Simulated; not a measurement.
# Two runs on Ca

System: Ca (slab, 3 atoms in the cell).
Method of the first run: DFT, PBE, all-electron LAPW, scalar-relativistic, no spin polarisation.

Text and figures count atoms from 1; the logs count them from 0 in places.

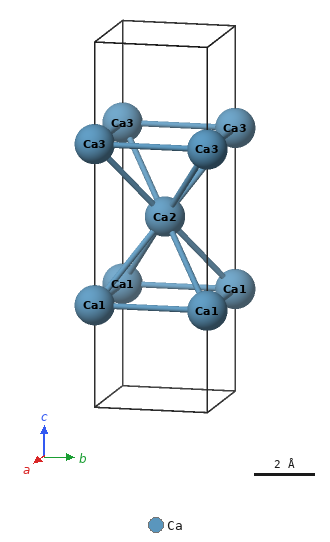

The structure (ball-and-stick view of the cell of the calculation, with the vacuum cut short, seen slightly off an axis; atoms are numbered from 1 in the order of the input). An atom can appear more than once, as a periodic image.

Input file, the first run:
```yaml
crystal:
  lattice:
    - [3.9070577562, 0.0, 0.0]
    - [0.0, 3.9070577562, 0.0]
    - [0.0, 0.0, 25.5254]
  atoms:
    - { symbol: Ca, position: [0.0, 0.0, 0.3917663569] }
    - { symbol: Ca, position: [0.5, 0.5, 0.5] }
    - { symbol: Ca, position: [0.0, 0.0, 0.6082336431] }
kpoints:
  mp_grid: { grid: [9, 9, 1] }
scf:
  occupations: { method: fermi_dirac, width: 0.08 }
hamiltonian:
  xc: pbe
  pseudopotentials: { kind: all_electron, lapw: { basis_error: 0.001 } }
output:
  forces: true
  stress: true
  eigenvalues: true
  populations: true
  dos: { projected: true, de: 0.2, e_range: [-14, 8] }
efield:
  axis: 3
  amplitude: 0
  dipole_correction: true
```

Command:
```bash
dft run input.yaml --threads 1 --pin off --max-ram 3584MiB --backend cpu --events-out ev --progress --plain --runs-dir out
```

Hardware: 1 thread of Arm Neoverse V1, 24 GiB of memory available, shared host.

Output, shortened to warnings, some set-up lines, iterations and results (the first run):
```
Basis set: ecut = 81.51727084355988 eV, 629 PW (Γ), exchange–correlation at level 2
Symmetry: 8 space group operations
k-points: 15 of 81
Initial density: superposition of atomic densities (neutral atoms: chi_scale 0, normalization atom)
[...]
SCF iter   1: F=—  HF=-55543.364123 eV  |F-HF|=—  |Δ(HF+E_count)|=         —  Δρ=8.11e-3  dr2=6.05e0  ethr=1.96e-2  p=0.000 e·Å  D=9.39e-17 V/Å  ΔV_dip=-0.00 eV  …
SCF iter   2: F=—  HF=-55543.058157 eV  |F-HF|=—  |Δ(HF+E_count)|=   3.06e-1  Δρ=9.32e-3  dr2=6.40e0  ethr=1.96e-2  p=0.000 e·Å  D=2.09e-7 V/Å  ΔV_dip=-0.00 eV  …
SCF iter   3: F=—  HF=-55542.558714 eV  |F-HF|=—  |Δ(HF+E_count)|=   4.99e-1  Δρ=2.07e-3  dr2=3.91e-2  ethr=1.31e-4  p=0.000 e·Å  D=1.47e-6 V/Å  ΔV_dip=-0.00 eV  …
SCF iter   4: F=—  HF=-55542.566800 eV  |F-HF|=—  |Δ(HF+E_count)|=         —  Δρ=7.15e-4  dr2=1.83e-2  ethr=1.30e-4  p=0.000 e·Å  D=5.10e-5 V/Å  ΔV_dip=-0.00 eV  …
SCF iter   5: F=—  HF=-55542.566610 eV  |F-HF|=—  |Δ(HF+E_count)|=   1.90e-4  Δρ=2.91e-4  dr2=1.29e-3  ethr=6.10e-5  p=0.000 e·Å  D=4.62e-6 V/Å  ΔV_dip=-0.00 eV  …
SCF iter   6: F=—  HF=-55542.566736 eV  |F-HF|=—  |Δ(HF+E_count)|=   1.26e-4  Δρ=1.23e-4  dr2=9.41e-5  ethr=4.31e-6  p=0.000 e·Å  D=2.46e-5 V/Å  ΔV_dip=-0.00 eV  …
SCF iter   7: F=—  HF=-55542.566815 eV  |F-HF|=—  |Δ(HF+E_count)|=   7.95e-5  Δρ=2.14e-5  dr2=5.17e-6  ethr=3.14e-7  p=-0.000 e·Å  D=-1.46e-5 V/Å  ΔV_dip=0.00 eV  …
SCF iter   8: F=—  HF=-55542.566820 eV  |F-HF|=—  |Δ(HF+E_count)|=   4.20e-6  Δρ=9.76e-6  dr2=3.15e-6  ethr=1.72e-8  p=0.000 e·Å  D=2.32e-5 V/Å  ΔV_dip=-0.00 eV  …
SCF iter   9: F=—  HF=-55542.566820 eV  |F-HF|=—  |Δ(HF+E_count)|=   9.30e-8  Δρ=4.32e-6  dr2=4.82e-7  ethr=1.05e-8  p=-0.000 e·Å  D=-5.67e-6 V/Å  ΔV_dip=0.00 eV  …
SCF iter  10: F=-55542.566820 eV  HF=-55542.566820 eV  |F-HF|=3.05e-8  |Δ(HF+E_count)|=   1.08e-7  Δρ=1.44e-6  dr2=8.52e-8  ethr=1.61e-9  p=0.000 e·Å  D=1.77e-6 V/Å  …
SCF 1 converged in 10 iterations: F = -55542.566820 eV  dr2 = 8.52e-8
SCF converged after 10 iterations
Free energy (F): -55542.566820 eV
Harris-Foulkes:  -55542.566820 eV  (|F-HF|=3.05e-8)
Internal energy: -55542.485448 eV  (E = F + TS)
E sigma→0 (E₀):  -55542.526134 eV
Entropy (-TS):   -0.081372 eV (-27.124 meV/atom)
Fermi energy:    -0.036833 eV
Dipole field:    D = 0.000002 V/Å  (p = 0.000004 e·Å, saw-weighted, corrected)
Work function:   Φ+ = 2.7449 eV   Φ− = 2.7450 eV
Levels:          The Fermi level and band energies are counted from a zero that moves with the ramp; work functions are not
--- Per-component energies (eV) ---
  E_band       = -683.660281
  E_kinetic    = 55973.776431
  E_xc         = -2947.703761
  E_efield     = 0.000000  (sawtooth field / dipole correction)
  E_electrostatic = -108568.558117  (all electrons and nuclei)
  E_smearing   = -0.081372  (= −TS)
  E_closure    = 0.000000  (closes the sum)
  E_atoms      = -55537.681762  (free atoms, spherical and without spin; not in F)
  Σ components = -55542.566820   (vs F -55542.566820, Δ=0.00e0)
  Basis errors (estimates in eV, not in F): energy 4.5e-4 per atom: plane waves 4.0e-4 (2.3e-4 summed), levels above the bands 5.9e-14, relativity 9.6e-9, radial functions 4.5e-5, core shells 1.8e-10; eigenvalues (radial functions only) 5.1e-7; not estimated: angular momenta, meshes, grids; target …
--- Forces (eV/Å), atoms counted from 1 ---
  atom   1  Ca     0.00000000     0.00000000     0.07960001
  atom   2  Ca    -0.00000000     0.00000000    -0.00002461
  atom   3  Ca    -0.00000000    -0.00000000    -0.07959176
  max |Σ_I F_I| component: 1.64e-5 eV/Å
--- Stress (GPa, compression-positive) ---
       -0.305593      -0.000000      -0.000000
       -0.000000      -0.305593      -0.000000
       -0.000000      -0.000000      -0.179926
  P = ⅓ Tr σ = -0.2637 GPa (-2.637 kbar)
--- Löwdin populations: 3 sites ---
  site symbol       q [e]
     0     Ca     19.4767
     1     Ca     19.4938
     2     Ca     19.4767
  spilling = 0.025882 (of n_electrons = 60.000000)
```

For the second run the input was changed thus:
```diff
-  mp_grid: { grid: [9, 9, 1] }
+  mp_grid: { grid: [4, 4, 1] }
-  occupations: { method: fermi_dirac, width: 0.08 }
+  occupations: { method: tetrahedron }
-  dos: { projected: true, de: 0.2, e_range: [-14, 8] }
```

Predict how the results change.

The energy of the second run (smearing taken to zero) is 23.5 meV per atom lower, the joint effect of these numerical settings. The SCF takes 12 iterations against 10. The irreducible k-points go from 15 to 6. On the same kind of shared host the second run took about 0.46 times as long.

Output, shortened to warnings, some set-up lines, iterations and results (the second run):
```
Warning: output.forces, output.stress, relax.cell or npt_langevin: where a Kohn–Sham band that disperses or a degenerate level is filled in part under the method tetrahedron, the forces or the stress that this run publishes need not agree with its energy (scf.occupations.method in the input reference, under Limitations); prefer a smearing scheme for the forces or the stress
Basis set: ecut = 81.51727084355988 eV, 629 PW (Γ), exchange–correlation at level 2
Symmetry: 8 space group operations
k-points: 6 of 16
Initial density: superposition of atomic densities (neutral atoms: chi_scale 0, normalization atom)
[...]
SCF iter   1: F=—  HF=-55543.347991 eV  |F-HF|=—  |Δ(HF+E_count)|=         —  Δρ=7.71e-3  dr2=5.31e0  ethr=1.76e-2  p=0.000 e·Å  D=9.39e-17 V/Å  ΔV_dip=-0.00 eV  …
SCF iter   2: F=—  HF=-55542.960179 eV  |F-HF|=—  |Δ(HF+E_count)|=   3.88e-1  Δρ=5.01e-3  dr2=2.23e0  ethr=1.76e-2  p=-0.000 e·Å  D=-3.42e-8 V/Å  ΔV_dip=0.00 eV  …
SCF iter   3: F=—  HF=-55543.243649 eV  |F-HF|=—  |Δ(HF+E_count)|=   2.83e-1  Δρ=9.26e-3  dr2=1.42e1  ethr=7.42e-3  p=-0.076 e·Å  D=-3.54e-2 V/Å  ΔV_dip=0.90 eV  …
SCF iter   4: F=—  HF=-55544.601482 eV  |F-HF|=—  |Δ(HF+E_count)|=    1.36e0  Δρ=1.56e-2  dr2=5.83e1  ethr=7.42e-3  p=0.260 e·Å  D=1.21e-1 V/Å  ΔV_dip=-3.08 eV  …
SCF iter   5: F=—  HF=-55542.641908 eV  |F-HF|=—  |Δ(HF+E_count)|=    1.96e0  Δρ=2.02e-3  dr2=3.38e-1  ethr=7.42e-3  p=0.006 e·Å  D=2.85e-3 V/Å  ΔV_dip=-0.07 eV  …
SCF iter   6: F=—  HF=-55542.600903 eV  |F-HF|=—  |Δ(HF+E_count)|=         —  Δρ=8.18e-4  dr2=3.79e-2  ethr=1.13e-3  p=0.004 e·Å  D=1.91e-3 V/Å  ΔV_dip=-0.05 eV  …
SCF iter   7: F=—  HF=-55542.597630 eV  |F-HF|=—  |Δ(HF+E_count)|=   3.27e-3  Δρ=4.38e-4  dr2=9.97e-3  ethr=1.26e-4  p=0.001 e·Å  D=4.63e-4 V/Å  ΔV_dip=-0.01 eV  …
SCF iter   8: F=—  HF=-55542.596609 eV  |F-HF|=—  |Δ(HF+E_count)|=   1.02e-3  Δρ=7.47e-5  dr2=2.21e-4  ethr=7.38e-7  p=0.001 e·Å  D=4.95e-4 V/Å  ΔV_dip=-0.01 eV  …
SCF iter   9: F=—  HF=-55542.596581 eV  |F-HF|=—  |Δ(HF+E_count)|=   2.84e-5  Δρ=2.25e-5  dr2=3.25e-5  ethr=7.36e-7  p=-0.001 e·Å  D=-2.95e-4 V/Å  ΔV_dip=0.01 eV  …
SCF iter  10: F=—  HF=-55542.596574 eV  |F-HF|=—  |Δ(HF+E_count)|=   6.50e-6  Δρ=8.40e-6  dr2=3.65e-6  ethr=1.08e-7  p=-0.000 e·Å  D=-8.34e-5 V/Å  ΔV_dip=0.00 eV  …
SCF iter  11: F=—  HF=-55542.596575 eV  |F-HF|=—  |Δ(HF+E_count)|=   1.10e-6  Δρ=3.56e-6  dr2=6.52e-7  ethr=1.22e-8  p=-0.000 e·Å  D=-3.02e-5 V/Å  ΔV_dip=0.00 eV  …
SCF iter  12: F=-55542.596577 eV  HF=-55542.596577 eV  |F-HF|=3.90e-9  |Δ(HF+E_count)|=   1.52e-6  Δρ=7.59e-7  dr2=7.28e-9  ethr=2.17e-9  p=-0.000 e·Å  D=-3.64e-6 V/Å  …
SCF 1 converged in 12 iterations: F = -55542.596577 eV  dr2 = 7.28e-9
SCF converged after 12 iterations
Stability not checked: this state was not tested for a lower state beside it, because cold or Methfessel-Paxton smearing, or corrected tetrahedra, fill the levels in a way that the test cannot read (fill_not_monotonic; see scf.lower_state_search)
Free energy (F): -55542.596577 eV
Harris-Foulkes:  -55542.596577 eV  (|F-HF|=3.90e-9)
Internal energy: -55542.591450 eV  (E = F + TS)
E sigma→0 (E₀):  -55542.596577 eV
Entropy (-TS):   -0.005126 eV (-1.709 meV/atom)
Fermi energy:    -0.093131 eV
Dipole field:    D = -0.000004 V/Å  (p = -0.000008 e·Å, saw-weighted, corrected)
Work function:   Φ+ = 2.8032 eV   Φ− = 2.8031 eV
Levels:          The Fermi level and band energies are counted from a zero that moves with the ramp; work functions are not
--- Per-component energies (eV) ---
  E_band       = -684.346713
  E_kinetic    = 55973.942495
  E_xc         = -2947.617554
  E_efield     = 0.000000  (sawtooth field / dipole correction)
  E_electrostatic = -108568.916391  (all electrons and nuclei)
  E_smearing   = -0.005126  (= −TS)
  E_closure    = 0.000000  (closes the sum)
  E_atoms      = -55537.681762  (free atoms, spherical and without spin; not in F)
  Σ components = -55542.596577   (vs F -55542.596577, Δ=0.00e0)
  Basis errors (estimates in eV, not in F): energy 4.3e-4 per atom: plane waves 4.0e-4 (2.3e-4 summed), levels above the bands 0.0e0, relativity 9.6e-9, radial functions 3.1e-5, core shells 1.1e-10; eigenvalues (radial functions only) 5.1e-7; not estimated: angular momenta, meshes, grids; target …
--- Forces (eV/Å), atoms counted from 1 ---
  atom   1  Ca     0.00000000     0.00000000     0.06439591
  atom   2  Ca     0.00000000     0.00000000     0.00000632
  atom   3  Ca    -0.00000000    -0.00000000    -0.06441052
  max |Σ_I F_I| component: 8.29e-6 eV/Å
--- Stress (GPa, compression-positive) ---
       -0.313856      -0.000000      -0.000000
       -0.000000      -0.313856      -0.000000
       -0.000000      -0.000000      -0.145323
  P = ⅓ Tr σ = -0.2577 GPa (-2.577 kbar)
--- Löwdin populations: 3 sites ---
  site symbol       q [e]
     0     Ca     19.5253
     1     Ca     19.5536
     2     Ca     19.5253
  spilling = 0.023262 (of n_electrons = 60.000000)
```

The two runs side by side:

```csv
quantity,the first run,the second run
outcome,converged,converged
free energy per atom (eV),−18514.1889,−18514.1989
"energy per atom, smearing taken to zero (eV)",−18514.1754,−18514.1989
largest force (eV/Å),0.080,0.064
SCF iterations,10,12
irreducible k-points,15,6
plane waves at Γ,629,629
wall time (shared host),17 s,7.9 s
```

For the second run: These settings are looser than, or depart from, a standard set-up, so the numbers are not reference values for this system. Warnings: forces and stress from tetrahedron occupations may miss the slope of the energy.
